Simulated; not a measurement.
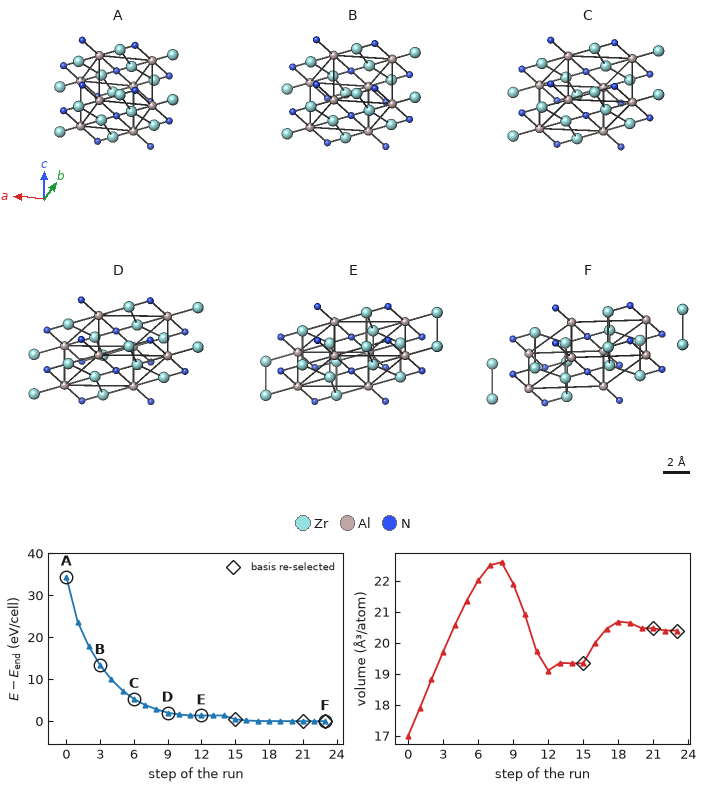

Frames of a relaxation of solid Zr2AlN (a generated structure, set up in Cmmm) (coarse preliminary run), marked on the history of the run. A ball-and-stick model of the cell of the calculation, seen from a free direction.

Method: DFT PBE, scalar-relativistic, plane waves, PAW.

Input file:
```yaml
crystal:
  lattice:
    - [2.67417353, -3.16525089, 0.0]
    - [2.67417353, 3.16525089, 0.0]
    - [0.0, 0.0, 4.0183677]
  atoms:
    - { symbol: Zr, position: [0.71111221, 0.28888779, 0.0] }
    - { symbol: Zr, position: [0.28888779, 0.71111221, 0.0] }
    - { symbol: Al, position: [0.0, 0.0, 0.0] }
    - { symbol: "N", position: [0.5, 0.5, 0.0] }
basis:
  ecutwfc: 420
kpoints:
  mp_grid: { grid: [4, 4, 4] }
hamiltonian:
  xc: pbe
scf:
  occupations: { method: gaussian, width: 0.1 }
  lower_state_search: "off"
output:
  forces: true
  stress: true
  eigenvalues: true
relax:
  adjacent_minimum: "off"
  f_tol: 0.04
  max_steps: 70
  cell: { stress_tol: 0.4 }
```

Run as
```bash
dft run input.yaml --threads 1 --pin off --max-ram 2560MiB --backend cpu --events-out ev --progress --plain --runs-dir out
```

What happens along the run?

The largest moves relative to the cell, 0.23 Å, are those of Zr1 and Zr2. Zr1 goes along [−1 1 0]. Al and N stay in place. The drawn cell changes as follows: a = b 4.144 → 5.760 Å (+39.0 %), c 4.018 → 3.144 Å (−21.8 %), γ 99.6° → 128.5°; the volume changes by +19.9 %. Among the contacts that change: Zr1–Al3 1.829 → 3.232 Å, Zr1–Zr2 2.673 → 3.912 Å, Zr1–Zr1 4.018 → 3.144 Å, Zr1–N4 1.336 → 1.956 Å. Near contacts open: Zr1–Al3 (1.83 → 3.23 Å), Zr1–Zr2 (2.67 → 3.91 Å), Zr2–Al3 (1.83 → 3.23 Å). Bond angles that change, for instance: Zr1–Zr2–Zr1 159.1° → 125.9°, Zr1–Zr2–N4 100.4° → 117.0°. The space group stays Cmmm (No. 65). After 20 accepted moves (23 points after the start) the energy has fallen by 34.488 eV per cell of the calculation. The largest force component goes from 33 to 0.00037 eV/Å. The pressure goes from 170.25 to −0.01 GPa. The SCF was repeated 3 times at an unchanged geometry on a basis and grid sized afresh for the cell, which shifted the energy by 0.913 eV per cell of the calculation at most. Energy changes below include the shifts from bases selected anew. From step 0 to 3: Zr atoms move most (0.07 Å), volume +15.9 %, energy −21.104 eV per cell of the calculation. From step 3 to 6: Zr atoms move most (0.04 Å), volume +11.7 %, energy −8.083 eV per cell of the calculation. From step 6 to 9: Zr atoms move most (0.09 Å), volume −0.4 %, energy −3.270 eV per cell of the calculation. From step 9 to 12: Zr atoms move most (0.04 Å), volume −12.8 %, energy −0.665 eV per cell of the calculation. From step 12 to 23: Zr atoms move most (0.14 Å), volume +6.8 %, energy −1.366 eV per cell of the calculation.

```csv
step,"E − E(0), meV/atom","largest force component, eV/Å","pressure, GPa","volume, Å³/atom",note
0,0.00,33.1745,170.25,17.007,
1,-2678.21,9.2251,112.63,17.891,
2,-4157.78,4.7211,82.95,18.820,
3,-5275.88,1.2712,63.04,19.715,
4,-6134.77,0.3109,46.31,20.568,
5,-6795.34,0.5331,33.92,21.352,
6,-7296.73,0.6223,22.62,22.013,
7,-7654.67,0.5690,13.80,22.502,
8,-7912.24,0.4519,6.90,22.605,
9,-8114.32,0.1955,2.15,21.915,
10,-8221.66,0.0856,0.09,20.924,
11,-8275.23,0.0550,0.18,19.725,
12,-8280.59,0.0500,0.66,19.109,
13,-8281.20,0.0547,-0.10,19.354,
14,-8281.24,0.0087,0.00,19.340,
15,-8509.48,0.6725,7.06,19.340,"same geometry, new basis"
16,-8576.84,0.4501,3.08,19.994,
17,-8608.43,0.0350,0.87,20.453,
18,-8615.29,0.3425,0.21,20.690,
19,-8616.38,0.1514,-0.20,20.647,
20,-8617.52,0.0254,-0.11,20.472,
21,-8621.71,0.0306,0.04,20.472,"same geometry, new basis"
22,-8622.06,0.0005,-0.01,20.399,
23,-8622.03,0.0004,-0.01,20.399,"same geometry, new basis"
```

Limits of the set-up: the k-point mesh may be coarse for a cell with partly filled bands; without a dispersion correction the spacing of layers or molecules that only dispersion holds together is unreliable.

Run time: a run of the PBE cell relaxation behind this (4 atoms in its input) took 21 s of wall time on one thread of AMD EPYC 9R45 (Zen 5), with a peak memory of 0.41 GiB. The host was shared with other jobs. The program was a development build.
